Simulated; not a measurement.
## SiC: a changed input and its effect

System: SiC (2 atoms in the cell).
Method of the first run: DFT with r2SCAN, PAW plane waves, no spin polarisation.

The structure is a generated one, with these elements put on the sites of a known structure type; it need not be a known phase. Text and figures count atoms from 1; the logs count them from 0 in places.

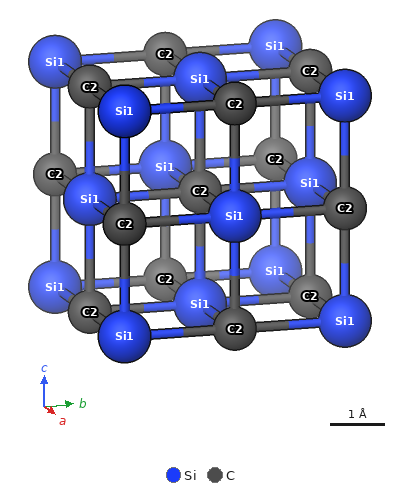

Fig. 1: The structure (ball-and-stick view of the cell 4 times as large as that of the calculation, set on its symmetry axes, seen slightly off an axis; atoms are numbered from 1 in the order of the input). Near neighbours in the crystal (not all of them lie inside the picture): Si has 6 C at 2.17 Å; C has 6 Si at 2.17 Å.

### Input file, the first run
```yaml
crystal:
  lattice:
    - [0.0, 2.169933, 2.169933]
    - [2.169933, 0.0, 2.169933]
    - [2.169933, 2.169933, 0.0]
  atoms:
    - { symbol: Si, position: [0.0, 0.0, 0.0] }
    - { symbol: C, position: [0.5, 0.5, 0.5] }
  symmetry: { tolerance: 0.0003 }
kpoints:
  mp_grid: { grid: [7, 7, 7], shift: [0, 0, 0] }
magnetization:
  spin_polarized: false
scf:
  occupations: { method: fermi_dirac }
hamiltonian:
  pseudopotentials: { kind: paw }
  xc: r2scan
basis:
  ecutwfc: 500
output:
  forces: true
  stress: true
  eigenvalues: true
  write_density: true
  write_potential: true
  elf: true
  volumetric_format: npy
```

Command:
```bash
dft run input.yaml --threads 1 --pin off --max-ram 2560MiB --backend cpu --events-out ev --progress --plain --runs-dir out
```

Hardware: 1 thread of Arm Neoverse V1, 24 GiB of memory available, shared host.

### Output, shortened to warnings, some set-up lines, iterations and results (the first run)
```
Basis set: ecut = 500 eV, 531 PW (Γ), exchange–correlation on 96×96×96 points (64 copies of the dense FFT grid, shifted against one another)
Symmetry: 48 space group operations
k-points: 20 of 343
Initial density: superposition of atomic densities (neutral atoms: chi_scale 0, normalization atom), corrected by the library's trained network
[...]
SCF iter   1: F=—  HF=-889.078066 eV  |F-HF|=—  |Δ(HF+E_count)|=         —  Δρ=6.85e-3  dr2=8.87e-3  dr2_τ=9.47e-2  ethr=1.77e-3  ⟨swp⟩=5.2  Hψ=1272  notcnv=0
SCF iter   2: F=—  HF=-889.130139 eV  |F-HF|=—  |Δ(HF+E_count)|=   5.21e-2  Δρ=3.99e-3  dr2=1.75e-3  dr2_τ=5.09e-5  ethr=1.11e-4  ⟨swp⟩=2.0  Hψ=480  notcnv=0
SCF iter   3: F=—  HF=-889.130115 eV  |F-HF|=—  |Δ(HF+E_count)|=   2.45e-5  Δρ=4.21e-4  dr2=2.20e-5  dr2_τ=1.11e-5  ethr=2.19e-5  ⟨swp⟩=2.0  Hψ=226  notcnv=0
SCF iter   4: F=—  HF=-889.130124 eV  |F-HF|=—  |Δ(HF+E_count)|=   9.28e-6  Δρ=1.06e-4  dr2=2.57e-6  dr2_τ=1.77e-7  ethr=2.75e-7  ⟨swp⟩=2.7  Hψ=239  notcnv=0
SCF iter   5: F=-889.130124 eV  HF=-889.130124 eV  |F-HF|=7.34e-8  |Δ(HF+E_count)|=   3.93e-7  Δρ=2.72e-5  dr2=6.57e-8  dr2_τ=8.88e-9  ethr=3.22e-8  ⟨swp⟩=2.4  Hψ=224  …
SCF iter   6: F=-889.130124 eV  HF=-889.130124 eV  |F-HF|=1.32e-9  |Δ(HF+E_count)|=   8.57e-8  Δρ=5.78e-6  dr2=6.43e-9  dr2_τ=3.43e-10  ethr=8.21e-10  ⟨swp⟩=5.5  Hψ=832  …
SCF 1 converged in 6 iterations: F = -889.130124 eV  dr2 = 6.43e-9
SCF converged after 6 iterations
Free energy (F): -889.130124 eV
Harris-Foulkes:  -889.130124 eV  (|F-HF|=1.32e-9)
Internal energy: -889.116826 eV  (E = F + TS)
E sigma→0 (E₀):  -889.123475 eV
Entropy (-TS):   -0.013298 eV (-6.649 meV/atom)
Fermi energy:    10.727526 eV
--- Per-component energies (eV) ---
  E_band       = 33.282143
  E_kinetic    = 127.525264
  E_local      = -65.995842  (includes V_loc(G=0)·N_el)
  E_nonlocal   = 47.217375
  E_hartree    = 20.783122
  E_xc         = -98.295515
  E_vxc        = -114.915442  (∫ρ·V_xc dr)
  E_paw        = -618.997761  (= ΣΔE_a)
  E_vpaw       = -7.759975  (= ΣTr[D̂ρ^β])
  E_aug_tail   = 0.000008  (compensation charges beyond the density's cutoff)
  E_vtau       = 5.645118  (kinetic-family band-sum trace: ∫τ·v_τ [+ j·A + Jᵃ·Aᵃ] dr)
  E_ewald      = -301.252271
  E_core_change = -0.101207  (= ΣΔE_core)
  E_smearing   = -0.013298  (= −TS)
  E_closure    = -0.000000  (closes the sum)
  Σ components = -889.130124   (vs F -889.130124, Δ=0.00e0)
--- Forces (eV/Å), atoms counted from 1 ---
  atom   1  Si    -0.00000000     0.00000000    -0.00000000
  atom   2  C      0.00000000    -0.00000000    -0.00000000
  max |Σ_I F_I| component: 3.71e-30 eV/Å
--- Stress (GPa, compression-positive) ---
      -35.935797       0.000000       0.000000
        0.000000     -35.935797       0.000000
        0.000000       0.000000     -35.935797
  P = ⅓ Tr σ = -35.9358 GPa (-359.358 kbar)
```

The input of the second run differs as follows (lines with − go, lines with + come):
```diff
+  mixing: { preconditioner: kerker_dos }
-  xc: r2scan
+  xc: pbe
```

Predict how the results change.

The total energies belong to different methods, so their difference says nothing on which is more stable or more accurate. The pressure goes from −35.94 to −31.92 GPa. The functional changes from r2SCAN to PBE. The number of SCF iterations is the same.

### Output, shortened to warnings, some set-up lines, iterations and results (the second run)
```
Basis set: ecut = 500 eV, 531 PW (Γ), exchange–correlation on 48×48×48 points (8 copies of the dense FFT grid, shifted against one another)
Symmetry: 48 space group operations
k-points: 20 of 343
Initial density: superposition of atomic densities (neutral atoms: chi_scale 0, normalization atom), corrected by the library's trained network
[...]
SCF iter   1: F=—  HF=-885.252294 eV  |F-HF|=—  |Δ(HF+E_count)|=         —  Δρ=2.29e-3  dr2=1.09e-3  ethr=1.77e-3  ⟨swp⟩=5.2  Hψ=1245  notcnv=0
SCF iter   2: F=—  HF=-885.252114 eV  |F-HF|=—  |Δ(HF+E_count)|=   1.80e-4  Δρ=9.44e-4  dr2=1.13e-4  ethr=1.37e-5  ⟨swp⟩=1.5  Hψ=341  notcnv=0
SCF iter   3: F=—  HF=-885.252181 eV  |F-HF|=—  |Δ(HF+E_count)|=   6.69e-5  Δρ=4.19e-4  dr2=2.36e-5  ethr=1.41e-6  ⟨swp⟩=1.2  Hψ=171  notcnv=0
SCF iter   4: F=—  HF=-885.252195 eV  |F-HF|=—  |Δ(HF+E_count)|=   1.42e-5  Δρ=3.78e-5  dr2=1.30e-7  ethr=2.95e-7  ⟨swp⟩=2.1  Hψ=243  notcnv=0
SCF iter   5: F=-885.252195 eV  HF=-885.252195 eV  |F-HF|=3.26e-10  |Δ(HF+E_count)|=   1.63e-7  Δρ=4.78e-6  dr2=3.34e-9  ethr=1.63e-9  ⟨swp⟩=2.6  Hψ=244  notcnv=0
SCF iter   6: F=-885.252195 eV  HF=-885.252195 eV  |F-HF|=5.91e-12  |Δ(HF+E_count)|=   1.11e-9  Δρ=4.32e-7  dr2=2.39e-11  ethr=4.17e-11  ⟨swp⟩=4.3  Hψ=736  notcnv=0
SCF 1 converged in 6 iterations: F = -885.252195 eV  dr2 = 2.39e-11
SCF converged after 6 iterations
Free energy (F): -885.252195 eV
Harris-Foulkes:  -885.252195 eV  (|F-HF|=5.91e-12)
Internal energy: -885.234553 eV  (E = F + TS)
E sigma→0 (E₀):  -885.243374 eV
Entropy (-TS):   -0.017642 eV (-8.821 meV/atom)
Fermi energy:    10.723427 eV
--- Per-component energies (eV) ---
  E_band       = 36.127917
  E_kinetic    = 127.400890
  E_local      = -67.112559  (includes V_loc(G=0)·N_el)
  E_nonlocal   = 48.958151
  E_hartree    = 20.427083
  E_xc         = -102.877991
  E_vxc        = -106.083132  (∫ρ·V_xc dr)
  E_paw        = -610.777864  (= ΣΔE_a)
  E_vpaw       = -7.889573  (= ΣTr[D̂ρ^β])
  E_aug_tail   = 0.000008  (compensation charges beyond the density's cutoff)
  E_ewald      = -301.252271
  E_smearing   = -0.017642  (= −TS)
  E_closure    = 0.000000  (closes the sum)
  Σ components = -885.252195   (vs F -885.252195, Δ=0.00e0)
--- Forces (eV/Å), atoms counted from 1 ---
  atom   1  Si    -0.00000000    -0.00000000    -0.00000000
  atom   2  C      0.00000000     0.00000000     0.00000000
  max |Σ_I F_I| component: 5.01e-30 eV/Å
--- Stress (GPa, compression-positive) ---
      -31.916305       0.000000       0.000000
        0.000000     -31.916305      -0.000000
        0.000000       0.000000     -31.916305
  P = ⅓ Tr σ = -31.9163 GPa (-319.163 kbar)
```

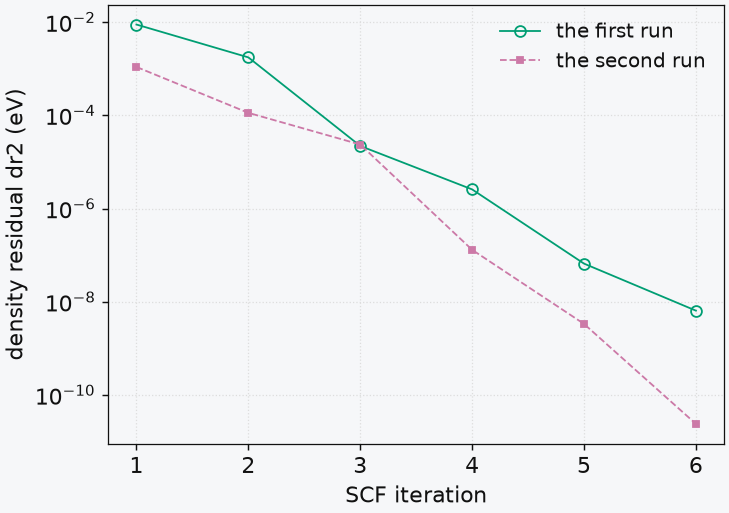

Fig. 2: Convergence of the two runs: density residual dr2 against the SCF iteration. The first run takes 6 iterations in all, and the second run takes 6.

### The two runs side by side

| quantity | the first run | the second run |
| --- | --- | --- |
| outcome | converged | converged |
| free energy per atom (eV) | −444.5651 | −442.6261 |
| energy per atom, smearing taken to zero (eV) | −444.5617 | −442.6217 |
| pressure (GPa) | −35.94 | −31.92 |
| largest force (eV/Å) | 0.000 | 0.000 |
| SCF iterations | 6 | 6 |
| irreducible k-points | 20 | 20 |
| plane waves at Γ | 531 | 531 |
| wall time (shared host) | 1.4 s | 0.65 s |

For the first run: The cell is under a tension of 36 GPa at this level, so it is not at its equilibrium volume. For the second run: The cell is under a tension of 32 GPa at this level, so it is not at its equilibrium volume.
